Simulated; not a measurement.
# Al₃Cu: what the fields show

```xyz
16
Lattice="6.3503 0.0000 0.0000 0.0000 7.6446 0.0000 0.0000 0.0000 5.1511" Properties=species:S:1:pos:R:3 pbc="T T T"
Al    2.0523    4.1488    1.7647
Al    2.0523    7.3181    1.7647
Al    1.1229    0.3265    4.3403
Al    1.1229    3.4958    4.3403
Al    3.1125    1.9111    0.4065
Al    0.0627    5.7334    2.9820
Al    4.2980    3.4958    3.3864
Al    4.2980    0.3265    3.3864
Al    5.2275    4.1488    0.8108
Al    5.2275    7.3181    0.8108
Al    3.2378    5.7334    4.7447
Al    6.2877    1.9111    2.1691
Cu    0.7941    5.7334    0.2769
Cu    2.3811    1.9111    2.8524
Cu    5.5562    1.9111    4.8743
Cu    3.9693    5.7334    2.2987
```

Space group Pnma; a generated structure, not necessarily the stable one; computed without spin polarisation.

The calculation used DFT PBE, scalar-relativistic, plane waves, PAW.

In a PAW calculation such maps are meaningful between the atoms, not at the nuclei.

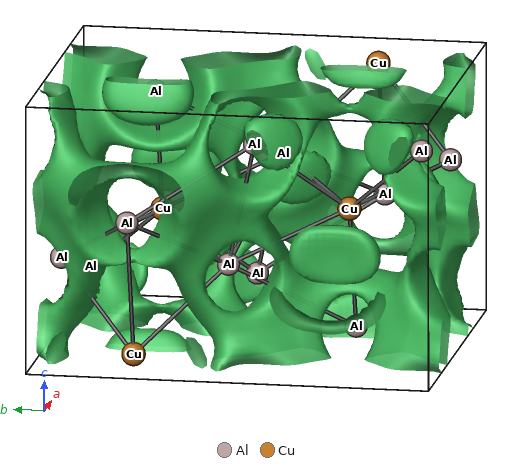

Figure 1. Isosurface of the ELF at 0.6 (green), seen at an oblique angle. Only the valence region is drawn (cores and ρ < 0.01 e/Å³ removed). Sticks mark near contacts.

### Where are the electrons localised?

The surface consists of eight regions between bonded Al–Cu atoms, four lobes of the valence shell of Al pointing towards Cu (polar bonds) and sheets that run through the cell in two directions, counted in one cell of 16 atoms. Any copies at cell faces, edges or corners count once.


Al–Cu (2.51 Å): the ELF peaks at about 0.65 between the atoms. Al–Al (2.81 Å): the ELF peaks at about 0.70 between the atoms.

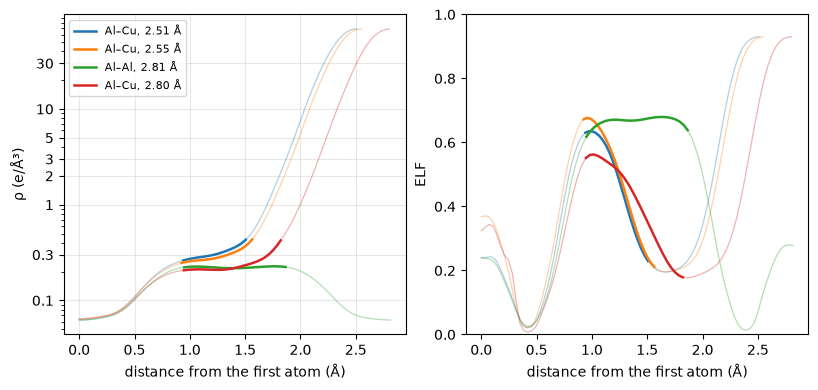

Figure 2. Valence electron density and ELF along straight lines between neighbouring atoms. Thin, pale parts lie inside the atomic spheres.

### What can be read from the curves?

Al–Cu (2.51 Å): ρ at the midpoint is about 0.31 e/Å³; the ELF peaks at about 0.65 between the atoms.
Al–Cu (2.55 Å): ρ at the midpoint is about 0.28 e/Å³; the ELF is about 0.45 at the midpoint.
Al–Al (2.81 Å): ρ is about 0.22 e/Å³ halfway; the ELF peaks at about 0.70 between the atoms.
Al–Cu (2.80 Å): ρ is about 0.22 e/Å³ halfway; the ELF is about 0.40 at the midpoint.

### Metal or insulator at this level of theory?

It has no gap at the Fermi level in this calculation.

The PBE single point behind this (16 atoms in its input) needed 2 min (wall time) on one thread of Intel Xeon 6975P-C (Granite Rapids), with a peak memory of 1.8 GiB. Command: `dft run input.yaml --threads 1 --pin off --max-ram 2560MiB --backend cpu --events-out ev --progress --plain --runs-dir out`. The host was shared, so the time is rough. The program was a development build.
